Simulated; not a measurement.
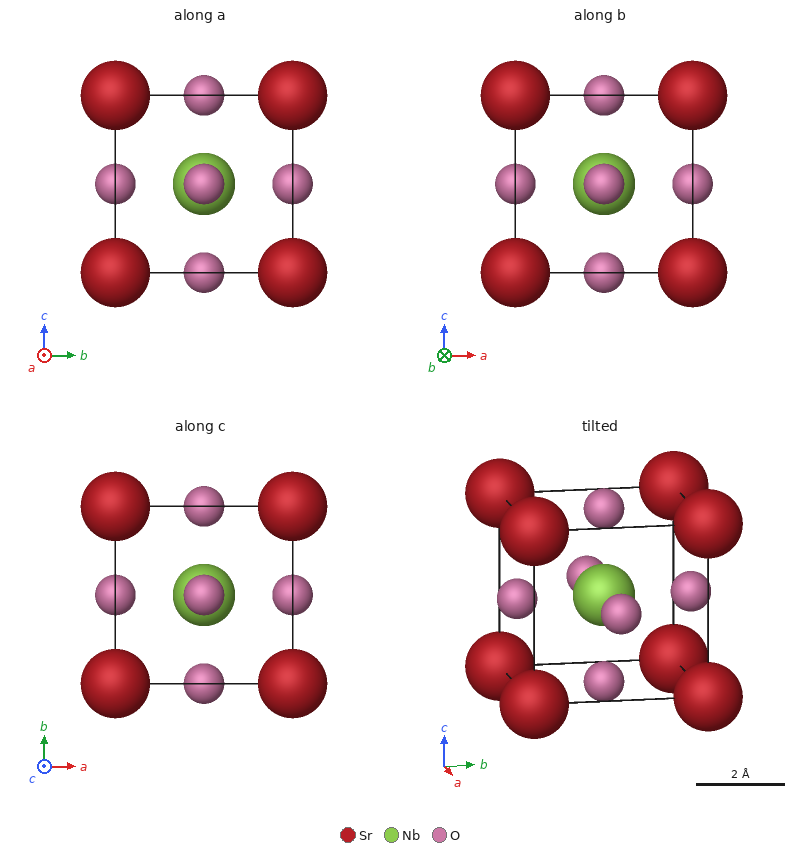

View along the a axis, along the b axis, along the c axis and slightly off an axis, drawn as a spheres-only model. The frame is the conventional unit cell; atoms at its boundary are shown with their periodic copies.

Lattice parameters: a = 4.0629 Å, b = 4.0629 Å, c = 4.0629 Å, α = 90.000°, β = 90.000°, γ = 90.000°.

**Set out the cell and atoms as a CIF in P1 with every atom of the cell.**

```cif
data_structure
_symmetry_space_group_name_H-M 'P 1'
_symmetry_Int_Tables_number 1
_cell_length_a 4.0629
_cell_length_b 4.0629
_cell_length_c 4.0629
_cell_angle_alpha 90.000
_cell_angle_beta 90.000
_cell_angle_gamma 90.000
_cell_volume 67.07
loop_
_atom_site_label
_atom_site_type_symbol
_atom_site_fract_x
_atom_site_fract_y
_atom_site_fract_z
_atom_site_occupancy
Sr1 Sr 0.0000 0.0000 0.0000 1
Nb1 Nb 0.5000 0.5000 0.5000 1
O1 O 0.5000 0.0000 0.5000 1
O2 O 0.0000 0.5000 0.5000 1
O3 O 0.5000 0.5000 0.0000 1
```

The structure was taken from a random cell made by a generator, so it need not be a real form of the compound. The geometry was optimised with the program, DFT PBE, scalar-relativistic, plane waves, PAW.

The PBE cell relaxation behind this (5 atoms in its input) took 29 s of wall time on one thread of Intel Xeon at 2.7 GHz, with a peak memory of 0.42 GiB. Launch command: `dft run input.yaml --threads 1 --pin off --max-ram 2560MiB --backend cpu --events-out ev --progress --plain --runs-dir out`. The host was shared, and the program was a development build.
